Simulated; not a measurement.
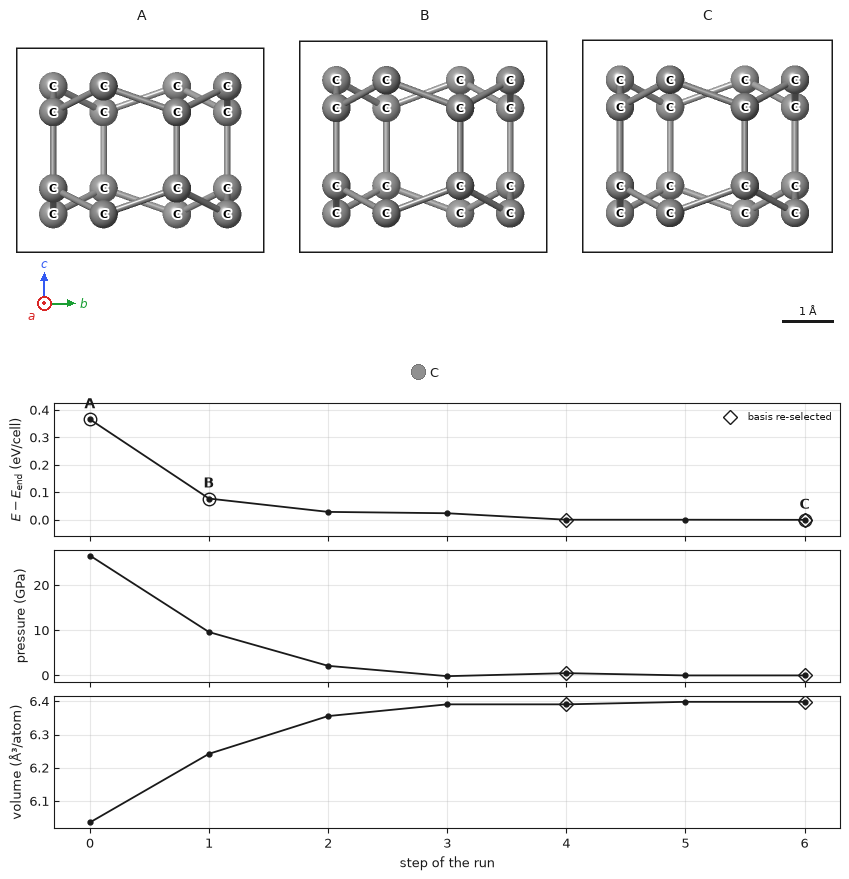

Frames of a relaxation of a crystal of C (a generated structure, set up in I4/mcm) (coarse preliminary run), marked on the history of the run. The picture is a ball-and-stick view of the conventional cell (2 times the calculation's cell), seen along the a axis. Lengths and directions refer to the drawn axes.

Computed with an electronic-structure code, DFT PBE, scalar-relativistic, plane waves, PAW.

Input file:
```yaml
crystal:
  lattice:
    - [-2.44576933, 2.44576933, 2.01806047]
    - [2.44576933, -2.44576933, 2.01806047]
    - [2.44576933, 2.44576933, -2.01806047]
  atoms:
    - { symbol: C, position: [0.53858588, 0.03858588, 0.20355034] }
    - { symbol: C, position: [0.83503554, 0.33503554, 0.79644966] }
    - { symbol: C, position: [0.03858588, 0.83503554, 0.5] }
    - { symbol: C, position: [0.33503554, 0.53858588, 0.5] }
    - { symbol: C, position: [0.66496446, 0.46141412, 0.5] }
    - { symbol: C, position: [0.96141412, 0.16496446, 0.5] }
    - { symbol: C, position: [0.16496446, 0.66496446, 0.20355034] }
    - { symbol: C, position: [0.46141412, 0.96141412, 0.79644966] }
basis:
  ecutwfc: 420
kpoints:
  mp_grid: { grid: [6, 6, 6] }
hamiltonian:
  xc: pbe
scf:
  occupations: { method: gaussian, width: 0.1 }
  lower_state_search: "off"
output:
  forces: true
  stress: true
  eigenvalues: true
relax:
  adjacent_minimum: "off"
  f_tol: 0.04
  max_steps: 70
  cell: { stress_tol: 0.4 }
```

Launched with:
```bash
dft run input.yaml --threads 1 --pin off --max-ram 2560MiB --backend cpu --events-out ev --progress --plain --runs-dir out
```

> Describe the path.

The energy falls by 0.366 eV per cell of the calculation in 4 accepted moves (6 points after the start). Largest force component: 0.6 eV/Å at the start, 0.0076 eV/Å at the end. Pressure: 26.57 GPa at the start and 0.00 GPa at the end. At 2 points the geometry stayed and the basis and grid were re-selected for the new cell (energy shift of 23.6 meV per cell of the calculation at most each time). The largest moves relative to the cell, 0.012 Å, are those of 8 atoms (C1, C2, C3, C4 and others). C4 goes along [−1 1 −1]. The volume changes by +6.0 %, with a = b 4.892 → 4.942 Å (+1.0 %), c 4.036 → 4.192 Å (+3.9 %). Some distances before and after: C1–C7 1.508 → 1.555 Å, C1–C5 1.537 → 1.576 Å, C1–C8 1.498 → 1.502 Å. The space group stays I4/mcm (No. 140). Energy changes below include the shifts from bases selected anew. From step 0 to 1: volume +3.4 %, energy −0.288 eV per cell of the calculation. From step 1 to 6: volume +2.5 %, energy −77.5 meV per cell of the calculation.

```json
{"step": "0", "E − E(0), meV/atom": "0.00", "largest force component, eV/Å": "0.6001", "pressure, GPa": "26.57", "volume, Å³/atom": "6.036", "note": ""}
{"step": "1", "E − E(0), meV/atom": "-36.05", "largest force component, eV/Å": "0.4317", "pressure, GPa": "9.61", "volume, Å³/atom": "6.242", "note": ""}
{"step": "2", "E − E(0), meV/atom": "-42.12", "largest force component, eV/Å": "0.1916", "pressure, GPa": "2.13", "volume, Å³/atom": "6.355", "note": ""}
{"step": "3", "E − E(0), meV/atom": "-42.74", "largest force component, eV/Å": "0.0378", "pressure, GPa": "-0.16", "volume, Å³/atom": "6.391", "note": ""}
{"step": "4", "E − E(0), meV/atom": "-45.69", "largest force component, eV/Å": "0.0378", "pressure, GPa": "0.50", "volume, Å³/atom": "6.391", "note": "same geometry, new basis"}
{"step": "5", "E − E(0), meV/atom": "-45.69", "largest force component, eV/Å": "0.0078", "pressure, GPa": "0.00", "volume, Å³/atom": "6.398", "note": ""}
{"step": "6", "E − E(0), meV/atom": "-45.74", "largest force component, eV/Å": "0.0076", "pressure, GPa": "0.00", "volume, Å³/atom": "6.398", "note": "same geometry, new basis"}
```

Time and hardware: the PBE cell relaxation behind this (8 atoms in its input) took 55 s of wall time on one thread of Intel Xeon at 2.5 GHz (Skylake/Cascade Lake), with a peak memory of 0.35 GiB. The host was shared, and the program was a development build.
